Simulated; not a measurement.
## Bi chain started as a zigzag: one chain at several levels of theory

Aim: how far do the period, the moment and the conductance of the Bi chain started as a zigzag depend on the functional, the datasets and spin-orbit coupling, and at what cost?

Method: DFT PBE, plane waves, PAW; relaxation of a chain's period, in the first sound run; inputs show where later runs differ.

## 1. Set-up

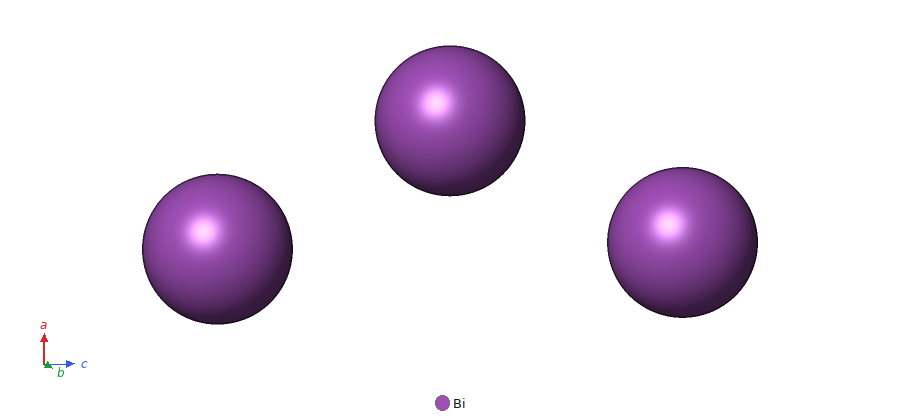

Start, viewed from the side, with the c axis across the page; bismuth purple. Some periodic images of atoms are drawn too.

The cell holds 2 atoms: 2 Bi. Its edges and angles: a = 9.000 Å, b = 7.500 Å, c = 4.966 Å, α = 90.0°, β = 90.0°, γ = 90.0°. Vacuum lies along a and b. The structure's axis is c.

## 2. Relaxation of atoms and period, level PBE, cutoff 420 eV

Band widths follow the bond lengths, so the chain is relaxed first. The atoms and the third cell vector are free; the box across stays fixed as vacuum. Moments are seeded so that a magnetic state can form if it lies lower. A Fermi-Dirac smearing is set since the result may be a metal. The pressure printed is a third of the stress's trace over the whole box, vacuum included; only the stress along the axis is relaxed.

File input.yaml:

```yaml
crystal:
  lattice:
    - [9.0, 0.0, 0.0]
    - [0.0, 7.5, 0.0]
    - [0.0, 0.0, 4.9656972622]
  atoms:
    - { symbol: Bi, position: [0.426658109, 0.5, 0.0], spin: 0.5 }
    - { symbol: Bi, position: [0.573341891, 0.5, 0.5], spin: 0.5 }
magnetization:
  spin_polarized: true
kpoints:
  mp_grid: { grid: [1, 1, 17] }
scf:
  occupations: { method: fermi_dirac, width: 0.05 }
hamiltonian:
  xc: pbe
relax:
  cell: { fix: [a, b, alpha, beta, gamma] }
  max_steps: 60
```

Launch:

```bash
$ dft run input.yaml --threads 4 --pin off --max-ram 8192MiB --backend cpu --events-out ev --progress --plain --runs-dir out
```

Numbers of over 12 decimals in the logs are rounded to 6 here.

Log:

```text
Engine: dft, aarch64-unknown-linux-gnu
Pseudopotentials: kind: paw
Pseudopotential: Bi, paw, valence charge 15, recommended cutoff 420 eV (normal), Bi.paw
Functional definition: PBE
  parameter kappa = 0.804
  parameter beta = 0.066725
  exchange = pbe_x(kappa = kappa, mu = beta*pi^2/3)
  correlation = pbe_c(beta = beta)
Crystal: 2 atoms, lattice volume = 335.185 Å³
Basis set: ecut = 420 eV, 6555 PW (Γ), exchange–correlation on 128×108×72 points (8 copies of the dense FFT grid, shifted against one another)
Bands: 20, of which v1, the nominal top of the filled ones, is band 15 counted from 1 (14 counted from 0)
Symmetry: 8 space group operations
Space group: Pmma (ITA 51), of the structure as read, at distance tolerance 6.9e-5 Å
Magnetic group: BNS 51.289 (UNI 387), of the structure as read, at distance tolerance 6.9e-5 Å
k-points: 9 of 17
Non-local potential: Bi, projectors of the file, l = 0: 2, l = 1: 2, l = 2: 2, l = 3: 2
PAW form: soft (Blöchl's): semilocal exchange-correlation on the pseudo side does not see the compensation charge
PAW one-centre angular grid: Bi, 590 points (default); XC on 64 Gauss nodes
Initial density: superposition of atomic densities (neutral atoms: chi_scale 0, normalization atom)
Starting moments: Σ|m| = 1 μB on 2 of 2 sites
Initial wavefunctions: pseudopotential atomic-orbital guess
Functional: x = pbe(κ = 0.804, μ = 0.219515), c = pbe(β = 0.066725)
iter 1 solved again at ethr=6.78e-4 eV; its pass at ethr=3.10e-3 eV (dr2=2.03e-1 eV) is discarded
SCF iter   1: F=—  HF=-24791.046256 eV  |F-HF|=—  |Δ(HF+E_count)|=         —  Δρ=8.69e-3 (↑8.69e-3 ↓7.96e-3)  dr2=2.07e-1  dr2_m=1.86e-1  M=0.175 μB ∫|m|=0.175 μB  β_m=0.30  ethr=6.78e-4  ⟨swp⟩=1.0  Hψ=2511  notcnv=0
preconditioner: auto → LDOS  [metal: Δε(μ)=0.058 eV  Ē_g=5.377 eV  σ=0.050 eV  W_gap=0.28  n_scr=38 (ndim 8)  ℏωp=5.3 eV  f_vac=0.630  D(μ)=2.39/eV (n_scr^D=8)]
spin=Collinear: LDOS preconditioning applied to the charge; magnetization (m = ρ↑ − ρ↓) channel mixes plain (no charge-response kernel on spin).
SCF iter   2: F=—  HF=-24791.038348 eV  |F-HF|=—  |Δ(HF+E_count)|=   7.91e-3  Δρ=6.07e-3 (↑6.07e-3 ↓5.77e-3)  dr2=1.13e-1  dr2_m=9.35e-2  M=0.140 μB ∫|m|=0.140 μB  β_m=0.30  ethr=6.78e-4  ⟨swp⟩=2.0  Hψ=418  notcnv=0
SCF iter   3: F=—  HF=-24791.017582 eV  |F-HF|=—  |Δ(HF+E_count)|=   2.08e-2  Δρ=4.21e-3 (↑3.77e-3 ↓4.21e-3)  dr2=7.03e-3  dr2_m=4.75e-2  M=0.103 μB ∫|m|=0.103 μB  β_m=0.30  ethr=3.78e-4  ⟨swp⟩=3.3  Hψ=590  notcnv=0
SCF iter   4: F=—  HF=-24791.027543 eV  |F-HF|=—  |Δ(HF+E_count)|=   9.96e-3  Δρ=2.83e-3 (↑2.78e-3 ↓2.83e-3)  dr2=1.56e-3  dr2_m=2.40e-2  M=0.085 μB ∫|m|=0.085 μB  β_m=0.30  ethr=2.34e-5  ⟨swp⟩=2.5  Hψ=635  notcnv=0
SCF iter   5: F=—  HF=-24791.031367 eV  |F-HF|=—  |Δ(HF+E_count)|=   3.82e-3  Δρ=2.03e-3 (↑2.03e-3 ↓1.95e-3)  dr2=1.95e-4  dr2_m=1.21e-2  M=0.069 μB ∫|m|=0.070 μB  β_m=0.30  ethr=5.21e-6  ⟨swp⟩=2.2  Hψ=525  notcnv=0
SCF iter   6: F=—  HF=-24791.033320 eV  |F-HF|=—  |Δ(HF+E_count)|=   1.95e-3  Δρ=1.43e-3 (↑1.41e-3 ↓1.43e-3)  dr2=3.12e-5  dr2_m=6.17e-3  M=0.057 μB ∫|m|=0.057 μB  β_m=0.30  ethr=6.49e-7  ⟨swp⟩=2.0  Hψ=616  notcnv=0
SCF iter   7: F=—  HF=-24791.034365 eV  |F-HF|=—  |Δ(HF+E_count)|=   1.04e-3  Δρ=1.01e-3 (↑1.01e-3 ↓1.01e-3)  dr2=9.22e-6  dr2_m=3.14e-3  M=0.048 μB ∫|m|=0.048 μB  β_m=0.30  ethr=1.04e-7  ⟨swp⟩=3.0  Hψ=678  notcnv=0
Mixer restart at iter 7: flushing history
spin-set hold released at iteration 7 (site moments contracting): the magnetisation degrees of freedom join the quasi-Newton model from the next iteration; the mixer history was flushed
SCF iter   8: F=—  HF=-24791.034940 eV  |F-HF|=—  |Δ(HF+E_count)|=   5.75e-4  Δρ=7.24e-4 (↑7.23e-4 ↓7.24e-4)  dr2=5.68e-6  dr2_m=1.61e-3  M=0.040 μB ∫|m|=0.040 μB  β_m=0.65  ethr=3.07e-8  ⟨swp⟩=2.0  Hψ=452  notcnv=0
SCF iter   9: F=—  HF=-24791.035732 eV  |F-HF|=—  |Δ(HF+E_count)|=   7.92e-4  Δρ=6.47e-5 (↑6.09e-5 ↓6.47e-5)  dr2=3.95e-7  dr2_m=1.20e-5  M=0.014 μB ∫|m|=0.015 μB  β_m=0.82  ethr=1.89e-8  ⟨swp⟩=3.0  Hψ=718  notcnv=0
SCF iter  10: F=—  HF=-24791.035790 eV  |F-HF|=—  |Δ(HF+E_count)|=   5.79e-5  Δρ=3.56e-5 (↑3.39e-5 ↓3.56e-5)  dr2=2.43e-7  dr2_m=3.68e-6  M=0.008 μB ∫|m|=0.008 μB  β_m=0.91  ethr=1.32e-9  ⟨swp⟩=3.0  Hψ=733  notcnv=0
SCF iter  11: F=—  HF=-24791.035811 eV  |F-HF|=—  |Δ(HF+E_count)|=   2.14e-5  Δρ=9.12e-6 (↑9.12e-6 ↓8.47e-6)  dr2=1.00e-6  dr2_m=7.66e-8  M=0.001 μB ∫|m|=0.001 μB  β_m=0.74  ethr=8.11e-10  ⟨swp⟩=4.0  Hψ=1006  notcnv=0
SCF iter  12: F=—  HF=-24791.035811 eV  |F-HF|=—  |Δ(HF+E_count)|=   5.38e-8  Δρ=2.62e-6 (↑2.62e-6 ↓2.45e-6)  dr2=3.69e-9  dr2_m=1.89e-8  M=0.000 μB ∫|m|=0.001 μB  β_m=0.87  ethr=3.33e-10  ⟨swp⟩=3.7  Hψ=1566  notcnv=0
SCF iter  13: F=—  HF=-24791.035811 eV  |F-HF|=—  |Δ(HF+E_count)|=   1.05e-7  Δρ=2.31e-7 (↑2.31e-7 ↓2.31e-7)  dr2=3.19e-10  dr2_m=7.33e-11  M=0.000 μB ∫|m|=0.000 μB  β_m=0.90  ethr=1.23e-11  ⟨swp⟩=4.1  Hψ=1071  notcnv=0
SCF iter  14: F=-24791.035811 eV  HF=-24791.035811 eV  |F-HF|=5.09e-11  |Δ(HF+E_count)|=  3.82e-10  Δρ=6.72e-8 (↑6.52e-8 ↓6.72e-8)  dr2=7.20e-11  dr2_m=6.09e-13  M=-0.000 μB ∫|m|=0.000 μB  ethr=1.06e-12  ⟨swp⟩=3.0  Hψ=767  notcnv=0
WARN: the starting moments were not kept: the SCF closed with an absolute magnetisation of 2.5e-6 μB, where they sum to 1 μB in size (2 sites). That is at most 0.1 of that sum. Measured as dr2_m measures the in/out step, that magnetisation stands 2.8e-13 eV from none, at or under the dr2_threshold of 1.0e-7 eV: it is no larger than a step whose dr2_m would equal this threshold. The system may hold no moment; this SCF [...]
SCF 1 converged in 14 iterations: F = -24791.035811 eV  dr2 = 7.20e-11
  greatest PAW one-centre occupation: 0.987 electrons in one spin orbital (limit 2), on the Bi atom at site 1 (counted from 0), in its partial waves of l = 2
relax step   1: F+E_penalty+E_count = -24791.03581129 eV  Δ(F+E_penalty+E_count) = +0.000e0 eV  max|allowed force component| = 1.217e0 eV/Å  Δτ_max = 0.0000 Å  P = +0.656 GPa  Ω = 335.185 Å³  fix = [a, b, alpha, beta, gamma]  reactions: a +0.802, b +0.253 GPa  (14 SCF iters, dr2 threshold 1.00e-7 eV, accepted)
Crystal: 2 atoms, lattice volume = 333.938 Å³
Basis set: ecut = 420 eV, 6531 PW (Γ), exchange–correlation on 128×108×72 points (8 copies of the dense FFT grid, shifted against one another)
Initial density: handed on by an earlier stage of this run
Starting moments: Σ|m| = 1 μB on 2 of 2 sites; this step starts from the density that it was given
Initial wavefunctions: those handed on with the density
[...]
relax step   4: F+E_penalty+E_count = -24791.64450689 eV  Δ(F+E_penalty+E_count) = -2.070e-1 eV  max|allowed force component| = 4.719e-1 eV/Å  Δτ_max = 0.0857 Å  P = -0.816 GPa  Ω = 318.135 Å³  energy of the carried Pulay correction = +6.957e-4 eV  fix = [a, b, alpha, beta, gamma]  reactions: a -0.543, b +0.268 GPa  (8 SCF iters, dr2 threshold 2.00e-7 eV, accepted)
[...]
relax step   5: F+E_penalty+E_count = -24791.80344331 eV  Δ(F+E_penalty+E_count) = -1.589e-1 eV  max|allowed force component| = 5.376e-1 eV/Å  Δτ_max = 0.0353 Å  P = -0.634 GPa  Ω = 301.376 Å³  energy of the carried Pulay correction = +1.416e-3 eV  fix = [a, b, alpha, beta, gamma]  reactions: a -0.680, b +0.278 GPa  (7 SCF iters, dr2 threshold 2.00e-7 eV, accepted)
[...]
relax step   6: F+E_penalty+E_count = -24791.88839228 eV  Δ(F+E_penalty+E_count) = -8.495e-2 eV  max|allowed force component| = 3.787e-1 eV/Å  Δτ_max = 0.0226 Å  P = +0.210 GPa  Ω = 285.041 Å³  energy of the carried Pulay correction = +2.155e-3 eV  fix = [a, b, alpha, beta, gamma]  reactions: a +0.284, b +0.277 GPa  (7 SCF iters, dr2 threshold 2.00e-7 eV, accepted)
[...]
relax step   7: F+E_penalty+E_count = -24791.89773512 eV  Δ(F+E_penalty+E_count) = -9.343e-3 eV  max|allowed force component| = 7.297e-2 eV/Å  Δτ_max = 0.0346 Å  P = +0.035 GPa  Ω = 280.779 Å³  energy of the carried Pulay correction = +2.355e-3 eV  fix = [a, b, alpha, beta, gamma]  reactions: a -0.225, b +0.286 GPa  (7 SCF iters, dr2 threshold 2.00e-7 eV, accepted)
[...]
relax step   8: F+E_penalty+E_count = -24791.89836401 eV  Δ(F+E_penalty+E_count) = -6.289e-4 eV  max|allowed force component| = 1.920e-3 eV/Å  Δτ_max = 0.0068 Å  P = +0.049 GPa  Ω = 282.033 Å³  energy of the carried Pulay correction = +2.296e-3 eV  fix = [a, b, alpha, beta, gamma]  reactions: a -0.140, b +0.284 GPa  (6 SCF iters, dr2 threshold 2.00e-7 eV, accepted)
Basis set: ecut = 420 eV, 5499 PW (Γ), exchange–correlation on 128×108×60 points (8 copies of the dense FFT grid, shifted against one another)
Initial wavefunctions: pseudopotential atomic-orbital guess (no wavefunctions were taken with the density)
iter 1 solved again at ethr=6.86e-8 eV; its pass at ethr=3.10e-3 eV (dr2=2.06e-5 eV) is discarded
SCF iter   1: F=—  HF=-24791.896853 eV  |F-HF|=—  |Δ(HF+E_count)|=         —  Δρ=4.09e-5 (↑4.09e-5 ↓4.09e-5)  dr2=3.61e-6  dr2_m=1.85e-12  M=0.000 μB ∫|m|=0.000 μB  β_m=0.30  ethr=6.86e-8  ⟨swp⟩=4.1  Hψ=3100  notcnv=0
preconditioner: auto → Resta (q_TF=auto, 1.878 Å⁻¹)  ε∞=1.9  [insulator: Δε(μ)=0.324 eV  Ē_g=6.631 eV  σ=0.050 eV  W_gap=0.92  n_scr=38 (ndim 8)  ℏωp=6.3 eV  f_vac=0.608  D(μ)=0.34/eV (n_scr^D=0)  ε∞_Penn≈1.9  vacuum switching on, ρ_ref=3.2e-3 e/Å³]
spin=Collinear: Resta preconditioning applied to the charge; magnetization (m = ρ↑ − ρ↓) channel mixes plain (no charge-response kernel on spin).
SCF iter   2: F=—  HF=-24791.896819 eV  |F-HF|=—  |Δ(HF+E_count)|=   3.39e-5  Δρ=2.81e-5 (↑2.81e-5 ↓2.81e-5)  dr2=1.57e-6  dr2_m=1.45e-12  M=0.000 μB ∫|m|=0.000 μB  β_m=0.57  ethr=1.20e-8  ⟨swp⟩=1.2  Hψ=377  notcnv=0
SCF iter   3: F=—  HF=-24791.896851 eV  |F-HF|=—  |Δ(HF+E_count)|=   3.20e-5  Δρ=3.66e-6 (↑3.65e-6 ↓3.66e-6)  dr2=2.35e-8  dr2_m=5.76e-13  M=0.000 μB ∫|m|=0.000 μB  β_m=0.64  ethr=5.22e-9  ⟨swp⟩=2.6  Hψ=663  notcnv=0
SCF iter   4: F=—  HF=-24791.896851 eV  |F-HF|=—  |Δ(HF+E_count)|=   6.42e-8  Δρ=4.18e-7 (↑4.18e-7 ↓4.17e-7)  dr2=7.40e-10  dr2_m=4.26e-14  M=0.000 μB ∫|m|=0.000 μB  β_m=0.77  ethr=7.83e-11  ⟨swp⟩=3.0  Hψ=642  notcnv=0
SCF iter   5: F=—  HF=-24791.896851 eV  |F-HF|=—  |Δ(HF+E_count)|=   1.42e-9  Δρ=4.88e-8 (↑4.85e-8 ↓4.88e-8)  dr2=3.50e-11  dr2_m=2.19e-15  M=0.000 μB ∫|m|=0.000 μB  β_m=0.70  ethr=2.47e-12  ⟨swp⟩=2.1  Hψ=580  notcnv=0
SCF iter   6: F=-24791.896851 eV  HF=-24791.896851 eV  |F-HF|=1.46e-11  |Δ(HF+E_count)|=  2.18e-11  Δρ=1.12e-8 (↑1.10e-8 ↓1.12e-8)  dr2=1.46e-12  dr2_m=5.76e-16  M=0.000 μB ∫|m|=0.000 μB  ethr=1.00e-12  ⟨swp⟩=6.0  Hψ=1586  notcnv=0
the starting moments were not kept: the SCF closed with an absolute magnetisation of 3.0e-8 μB, where they sum to 1 μB in size (2 sites). That is at most 0.1 of that sum. Measured as dr2_m measures the in/out step, that magnetisation stands 5.4e-17 eV from none, at or under the dr2_threshold of 2.0e-11 eV: it is no larger than a step whose dr2_m would equal this threshold.
SCF 9 converged in 6 iterations: F = -24791.896851 eV  dr2 = 1.46e-12
relax step   9: F+E_penalty+E_count = -24791.89685073 eV  Δ(F+E_penalty+E_count) = +1.513e-3 eV  max|allowed force component| = 1.231e-3 eV/Å  Δτ_max = 0.0000 Å  P = +0.046 GPa  Ω = 282.033 Å³  fix = [a, b, alpha, beta, gamma]  reactions: a -0.141, b +0.282 GPa  stress off target by 2.48e-3 GPa on what of the cell is left free  SCF on the basis re-selected at this cell (its energy is not comparable with the rows above)  (6 SCF iters)
basis re-selected at this cell: Δ(F+E_penalty+E_count) = +1.513e-3 eV, ΔP = -0.002 GPa vs the last step (what re-selecting the basis moved, of the pressure what is left beyond the Pulay correction that the steps carried, after the strain that the cell walked since its last selection, with what the two solves' SCF thresholds leave and, on support functions, any second-order correction that the steps lacked; it is no measure of the basis error at this ecutwfc). The dense FFT grid was sized anew with the basis: this SCF ran on 64×54×30 points, the steps before it on 64×54×36, so part of this shift can come from that change (see relax.cell in the input reference). [rest of the remark cut]
SCF converged after 6 iterations
Magnetization: 0.0000 μB (15.0000 up, 15.0000 down)
Absolute magnetization: 0.0000 μB (∫|ρ↑−ρ↓|, with the PAW one-centre terms)
Spin contamination: 0.0000 ħ² per cell (⟨S²⟩ above its minimum at these occupations)
Per-site moments (μB) at R_I (Å): [(-6.371230932517548e-10, 1.196251), (-6.371230962700737e-10, 1.196251)]
Free energy (F): -24791.896851 eV
Harris-Foulkes:  -24791.896851 eV  (|F-HF|=1.46e-11)
Internal energy: -24791.893062 eV  (E = F + TS)
E sigma→0 (E₀):  -24791.894956 eV
Entropy (-TS):   -0.003789 eV (-1.894 meV/atom)
Fermi energy:    -0.795578 eV
--- Per-component energies (eV) ---
  E_band       = -520.983148
  E_kinetic    = 603.624503
  E_local      = -6457.827952  (includes V_loc(G=0)·N_el)
  E_nonlocal   = 1118.238726
  E_hartree    = 2536.185185
  E_xc         = -299.987272
  E_vxc        = -284.940514  (∫ρ·V_xc dr)
  E_paw        = -21326.687753  (= ΣΔE_a)
  E_vpaw       = -572.447374  (= ΣTr[D̂ρ^β])
  E_aug_tail   = -0.000871  (compensation charges beyond the density's cutoff)
  E_ewald      = -965.437628
  E_smearing   = -0.003789  (= −TS)
  E_closure    = -0.000000  (closes the sum)
  Σ components = -24791.896851   (vs F -24791.896851, Δ=0.00e0)
--- Forces (eV/Å), atoms counted from 1 ---
  atom   1  Bi     0.00123069     0.00000000     0.00000000
  atom   2  Bi    -0.00123069     0.00000000     0.00000000
  max |Σ_I F_I| component: 0.00e0 eV/Å
--- Stress (GPa, compression-positive) ---
       -0.140665       0.000000       0.000000
        0.000000       0.282478       0.000000
        0.000000       0.000000      -0.002483
  P = ⅓ Tr σ = 0.0464 GPa (0.464 kbar)
--- Relaxed structure (8 steps of the walk, 8 accepted, 1 SCFs on fresh bases) ---
  F+E_penalty+E_count = -24791.89685073 eV   max|allowed force component| = 1.231e-3 eV/Å   (the final SCF, on the basis selected at the relaxed cell)
  cell:  # Å, volume = 282.0333 Å³
    - [9.0, 0.0, 0.0]
    - [0.0, 7.5, 0.0]
    - [0.0, 0.0, 4.178270]
  atoms:
    - { symbol: Bi, position: [0.388258, 0.5, 0.0] }
    - { symbol: Bi, position: [0.611742, 0.5, 0.5] }
```

It took 18 s on 4 threads of Arm Neoverse V2, shared host; peak memory 0.61 GiB; 68 s of CPU time.

Relaxation path:

```csv
step,energy less that of the first step (eV),largest force component (eV/Å),pressure (GPa),volume (Å³)
1,0.0000,1.2174,0.66,335.18
2,-0.3923,0.4746,-0.49,333.94
3,-0.4017,1.4195,-1.33,320.75
4,-0.6087,0.4719,-0.82,318.13
5,-0.7676,0.5376,-0.63,301.38
6,-0.8526,0.3787,0.21,285.04
7,-0.8619,0.0730,0.03,280.78
8,-0.8626,0.0019,0.05,282.03
9*,-0.8610,0.0012,0.05,282.03
```

Relaxation steps marked * repeat the geometry before them on a plane-wave basis chosen anew for their cell, so energy and pressure can jump there.

Forces are held to the 8 operations that the run works with; a distortion that breaks them can't arise in this run.

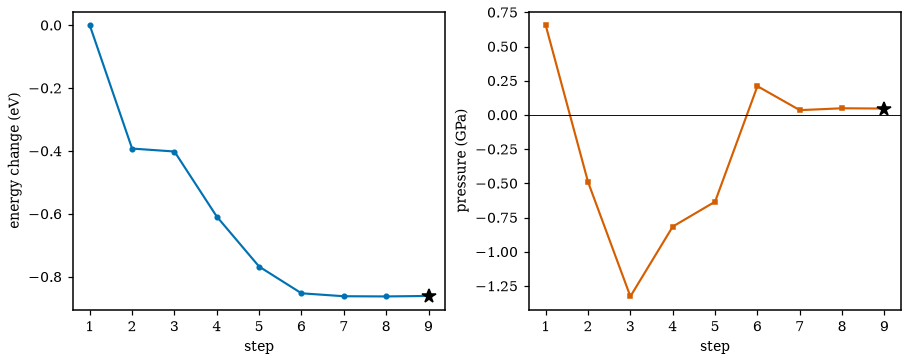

Energy and pressure along the relaxation. Stars mark steps on a basis chosen anew.

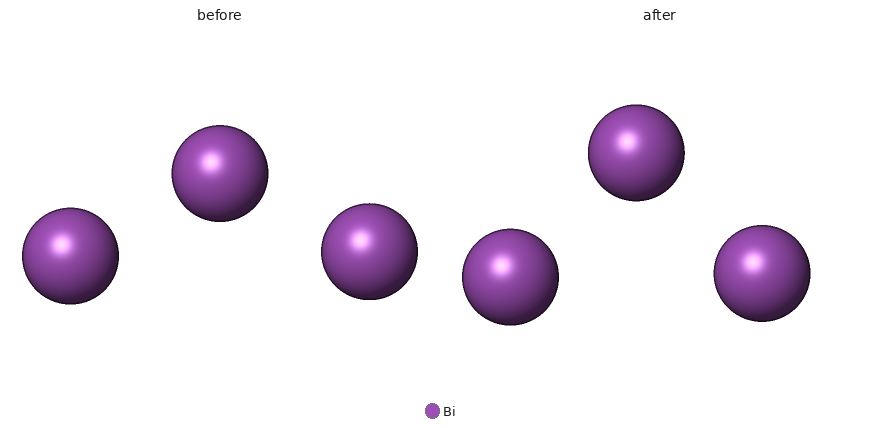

The structure before and after the relaxation, drawn at the same scale.

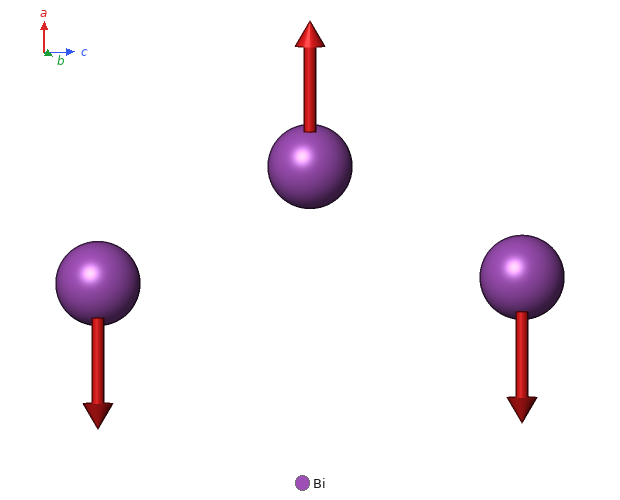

Displacements in the relaxation, exaggerated, measured against the changing cell; the longest in the cell stands for 0.35 Å. Some periodic images of atoms are drawn too.

```csv
cell as run,before,after,change
c (Å),4.966,4.178,-15.9 %
```

The atoms that moved most (Å, along periodic axes as changes of fractional coordinates times the final cell, across vacuum about the mean position):

```csv
atom,dx,dy,dz,length
Bi1,-0.346,0.000,0.000,0.346
Bi2,0.346,0.000,0.000,0.346
```

The relaxed structure:

```
Bi
1.0
     9.00000    0.00000    0.00000
     0.00000    7.50000    0.00000
     0.00000    0.00000    4.17827
Bi
2
Direct
  0.38826 0.50000 0.00000
  0.61174 0.50000 0.50000
```

This step gave:

```yaml
energy_at_zero_smearing: -24791.8950 eV
cell_length_along_the_wire: 4.178 Å
```

The cell's length comes to 4.178 Å with no moment. That is -16 % against the start, more than a small adjustment.

[end of part 1 of 4]

[Logs are printed without paths, hosts, clocks, repeated set-up lines and the standing remarks that a program may print on its own settings, such as how far it seeks lower states.]

[Hosts, paths, dates, database ids (printed as entryN), source tags and the programs' standing remarks are cut or masked in the printed files.]
